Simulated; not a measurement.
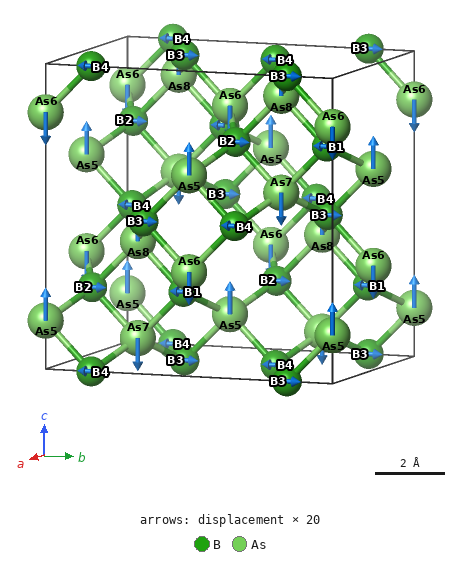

A relaxation of a crystal of BAs (a generated structure, set up in Fddd) (coarse preliminary run). The starting structure is drawn; blue arrows show the displacements (the part carried along by the change of the cell is left out), 20 times their true length.

A ball-and-stick model of the conventional cell (4 times the calculation's cell), seen slightly off an axis. Lengths and directions refer to the drawn axes.

Level of theory: DFT PBE, scalar-relativistic, plane waves, PAW. (plane-wave cutoff 420 eV; k-point mesh 4 × 4 × 4; occupations gaussian; smearing width 0.1 eV; no spin polarisation; cell and atoms relaxed; force threshold 0.04 eV/Å; at most 70 steps)

> Atoms of which element are displaced furthest, and by how much?

Arsenic: up to 0.049 Å, against 0.022 Å for boron.

> What happened in the run?

The largest moves relative to the cell, 0.049 Å, are those of As5, As6, As7 and As8. As6 goes along −c. By element the largest moves are As 0.049 Å, B 0.022 Å. The volume changes by +12.0 %, with a 6.585 → 6.799 Å (+3.2 %), b 9.014 → 9.400 Å (+4.3 %), c 9.014 → 9.379 Å (+4.0 %). Near-neighbour distances that change, for instance: B1–As7 2.026 → 2.130 Å, B1–As5 2.014 → 2.076 Å. Among the angles between lasting bonds that change: As7–B1–As8 90.0° → 92.6°, B3–As5–B4 90.0° → 87.4°, B1–As5–B2 131.9° → 134.4°. The space group stays Fddd (No. 70). Over 3 accepted moves (4 points after the start) the energy falls by 95.1 meV per atom. The largest force component goes from 1.6 to 0.011 eV/Å. Pressure: 13.88 GPa at the start and 0.13 GPa at the end. The SCF was repeated once at an unchanged geometry on a basis and grid sized afresh for the cell, which shifted the energy by 1.6 meV per atom at most. The run took 37 s on 1 thread of Arm Neoverse V1, on a shared host, peak memory 0.43 GiB.
